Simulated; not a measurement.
System: Mo3S4.

Input file:

```
crystal:
  lattice:
    - [4.5378294233, 2.6199170391, 3.5776549374]
    - [-4.5378294233, 2.6199170391, 3.5776549374]
    - [0.0, -5.2398340782, 3.5776549374]
  atoms:
    - { symbol: Mo, position: [0.2119459901, 0.4054849898, 0.5509156288] }
    - { symbol: Mo, position: [0.5509156288, 0.2119459901, 0.4054849898] }
    - { symbol: Mo, position: [0.4054849898, 0.5509156288, 0.2119459901] }
    - { symbol: Mo, position: [0.7880540099, 0.5945150102, 0.4490843712] }
    - { symbol: Mo, position: [0.4490843712, 0.7880540099, 0.5945150102] }
    - { symbol: Mo, position: [0.5945150102, 0.4490843712, 0.7880540099] }
    - { symbol: S, position: [0.219355624, 0.219355624, 0.219355624] }
    - { symbol: S, position: [0.780644376, 0.780644376, 0.780644376] }
    - { symbol: S, position: [0.3872198, 0.1317742036, 0.7356728982] }
    - { symbol: S, position: [0.7356728982, 0.3872198, 0.1317742036] }
    - { symbol: S, position: [0.1317742036, 0.7356728982, 0.3872198] }
    - { symbol: S, position: [0.6127802, 0.8682257964, 0.2643271018] }
    - { symbol: S, position: [0.2643271018, 0.6127802, 0.8682257964] }
    - { symbol: S, position: [0.8682257964, 0.2643271018, 0.6127802] }
kpoints:
  mp_grid: { grid: [6, 6, 6] }
scf:
  occupations: { method: fermi_dirac, width: 0.05 }
hamiltonian:
  xc: pbe
  pseudopotentials: { kind: paw }
output:
  forces: true
  stress: true
  populations: true
  efg:
    quadrupole_moments_barn: { Mo: -0.022, S: -0.0694 }
    contact_densities: true
  write_density: true
  write_potential: true
  elf: true
  volumetric_format: npy
relax:
  f_tol: 0.02
  max_steps: 60
```

Run with:

```sh
dft run input.yaml --threads 4 --pin off --max-ram 8192MiB --backend cpu --events-out ev --progress --plain --runs-dir out
```

Below, planes, directions and counts refer to the conventional cell (a = 9.08 Å, b = 9.08 Å, c = 10.73 Å, α = 90.00°, β = 90.00°, γ = 120.00°).

The fields are those of the relaxed geometry.

Space group R-3; computed pressure about 5 GPa in this cell; computed without spin polarisation.

These are results of an electronic-structure code, DFT, PBE, plane-wave PAW, default files, scalar-relativistic, not measurements.

> Predict the valence pseudo-density and electron localisation function between the atoms.

Mo–S (2.39 Å): the density is about 0.58 e/Å³ at the midpoint; the ELF peaks at about 0.85 in the valence shell of S, 0.8 Å from its nucleus, and is about 0.35 at the midpoint.
Mo–Mo (2.69 Å): ρ at the midpoint is about 0.45 e/Å³; the ELF is about 0.40 at the midpoint.
Mo–S (2.45 Å): the density is about 0.51 e/Å³ at the midpoint; the ELF peaks at about 0.80 in the valence shell of S, 0.8 Å from its nucleus, and is about 0.30 at the midpoint.

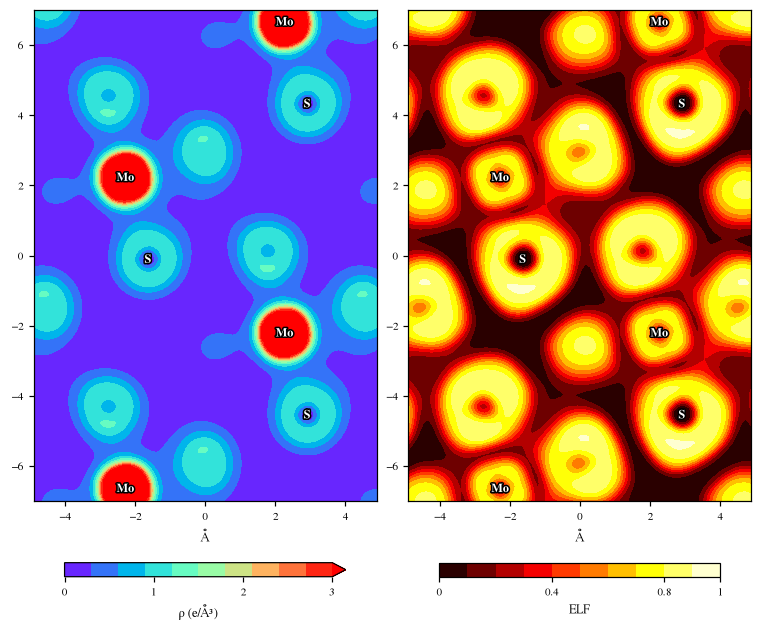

Computed valence pseudo-density and electron localisation function on the (011̄) plane of the conventional cell, in this order. Atoms just off the plane (S, 0.3 Å away) can leave unmarked features too.

Core electrons are frozen (PAW), and the valence fields are smoothed inside the atomic spheres.

Time and hardware: the run behind this (14 atoms in its input) needed 76 s (wall time) on 4 threads of Intel Xeon Platinum 8259CL (Skylake/Cascade Lake), with a peak memory of 1.2 GiB. The host was shared, and the program was a development build.
